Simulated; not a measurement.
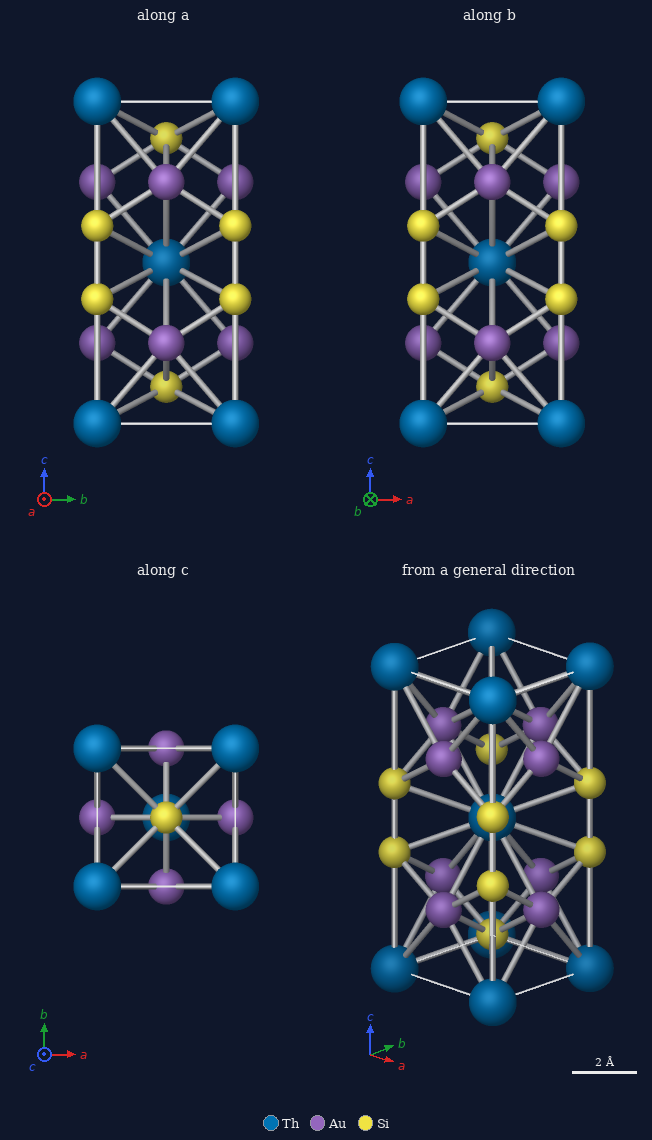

This ball-and-stick model is shown along the a axis, along the b axis, along the c axis and from a general direction. The edges of the conventional unit cell are marked.

Bonds are drawn for Au–Si up to 3.21 Å, Au–Th up to 3.79 Å, Si–Si up to 2.58 Å, Si–Th up to 4.12 Å (cut-off distances).

The composition is ThSi$_{2}$Au$_{2}$.

> Which textbook structure type do you recognise?

ThCr₂Si₂ type.

> To which atoms is each Th bonded?

Each Th has ten Si and eight Au (about 3.3 to 3.9 Å to Si, 3.4 Å to Au).

> Describe the connectivity.

The bonds build a three-dimensional framework.

Provenance: a structure type known for this compound. Earlier steps of the study may have refined or changed the cell and positions. A calculation with the program used it as input.

At this level of theory the cell isn't at rest (stretched, at -5 GPa), so its distances can differ from those at equilibrium, the more so the softer the solid.

Run time: a run of the PBEsol single point behind this (5 atoms in its input) took 5.2 s on 4 threads of Arm Neoverse V2, with a peak memory of 0.61 GiB. The host was shared, so the time is rough. The program was a development build.
